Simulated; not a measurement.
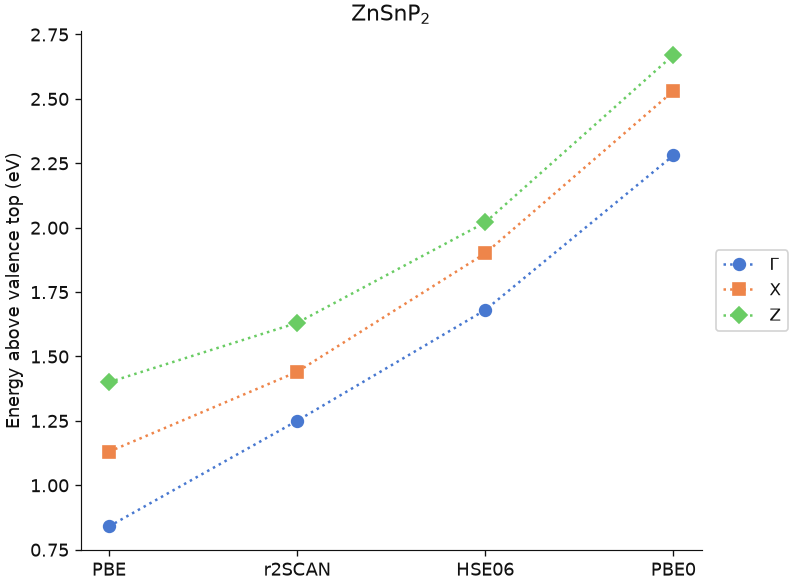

Lowest conduction level at each named k point, counted from the valence-band top at Γ, by several methods on one cell of chalcopyrite-type ZnSnP2, space group I-42d, 8 atoms in the primitive cell, relaxed with r2SCAN; a = 5.650 Å, c = 11.327 Å (tetragonal axes). All runs are without spin-orbit coupling and carry no moments. In reduced coordinates of the cell that was run, X is (0, 0, 0.5) and Z is (0.5, 0.5, −0.5).

| method | program | Γ (eV) | X (eV) | Z (eV) |
| --- | --- | --- | --- | --- |
| PBE | unnamed code | 0.84 | 1.13 | 1.40 |
| r2SCAN | unnamed code | 1.25 | 1.44 | 1.63 |
| HSE06 | unnamed code | 1.68 | 1.90 | 2.02 |
| PBE0 | unnamed code | 2.28 | 2.53 | 2.67 |

### One method is left out: G0W0@PBE. Predict its row. It was run as: PBE, built-in PAW set, 4×4×4 k mesh, 420 eV cutoff, fixed occupations, G0W0 with empty bands 539, screening cutoff 120 eV and frequency treatment contour deformation.

It starts from PBE, whose row gives 0.84 eV at Γ. G0W0@PBE gives 1.47 eV at Γ, 1.72 eV at X and 1.92 eV at Z, which is +0.63 eV from PBE at Γ.

### Does G0W0@PBE shift these levels rigidly from PBE?

The shifts are +0.63 eV at Γ, +0.59 eV at X and +0.52 eV at Z: a spread of 0.12 eV on a mean of 0.58 eV, so one shift describes them only roughly.

### How do the methods rank at Γ?

From low to high: PBE 0.84, r2SCAN 1.25, G0W0@PBE 1.47, HSE06 1.68, PBE0 2.28 eV.

Settings. PBE: built-in PAW set, 6×6×6 k mesh, 420 eV cutoff, Fermi-Dirac smearing of 0.02 eV. r2SCAN: built-in PAW set, 6×6×6 k mesh, 500 eV cutoff, fixed occupations. HSE06: built-in PAW set, 4×4×4 k mesh, 420 eV cutoff, fixed occupations. PBE0: built-in PAW set, 4×4×4 k mesh, 420 eV cutoff, fixed occupations.

Spin-orbit coupling is left out, which matters for Sn. r2SCAN, HSE06 and PBE0: the PAW data sets were made with another functional. LDA, GGA and most meta-GGA functionals understate gaps. HSE06 and PBE0: the k mesh is thin for exact exchange. G0W0@PBE: the filled d shell of Zn makes such GW gaps lie low. G0W0@PBE: the GW screening of so narrow a gap isn't settled on this k mesh. G0W0@PBE: the k mesh is thin for GW. The GW values are at finite bands, cutoffs and mesh, short of the basis limit.
